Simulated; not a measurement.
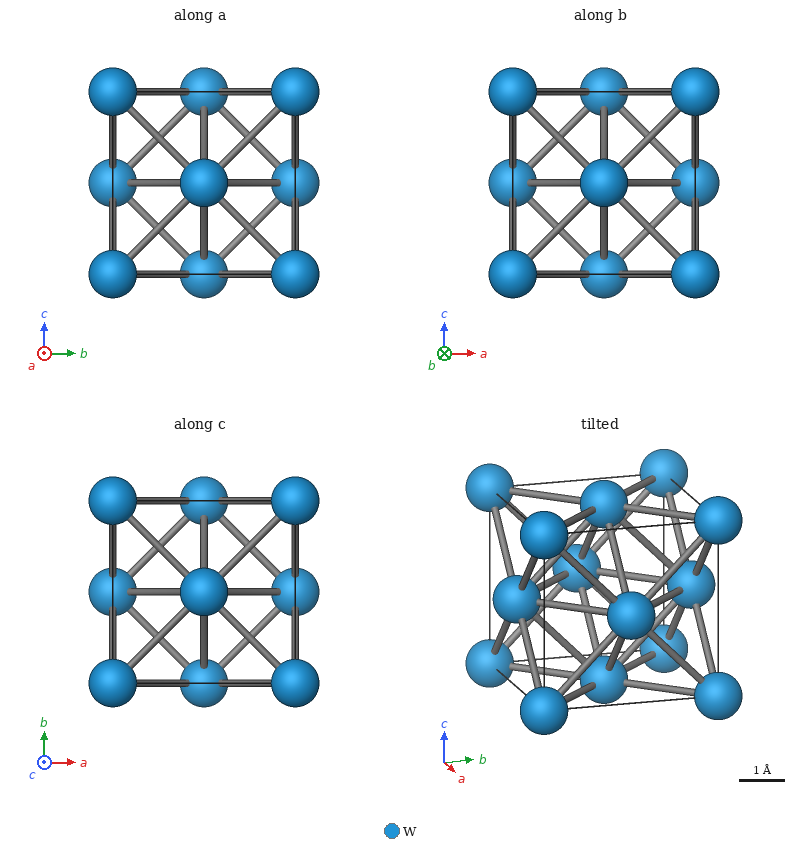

Crystal structure, ball-and-stick style, seen along the a axis, along the b axis, along the c axis and slightly off an axis. One conventional unit cell is framed, with atoms on its boundary repeated.

Lattice parameters: a = 4.103 Å, b = 4.103 Å, c = 4.103 Å, α = 90.00°, β = 90.00°, γ = 90.00°.

Q: Put the structure into a table of Wyckoff sites.

A: Space group Fm-3m (No. 225).
```csv
atom,site,x,y,z
W,4a,0.0000,0.0000,0.0000
```

The initial geometry was a structure type filled with this element by a generator (whether the element takes this form wasn't checked). Earlier steps of the study may have refined or changed the cell and positions. It was run through an electronic-structure code as a DFT input.

At this level of theory the cell isn't at rest (stretched, at -20 GPa), so its distances can differ from those at equilibrium, the more so the softer the solid.

The PBEsol equation of state behind this took 0.81 s on 2 threads (processor not recorded). The program was a development build.
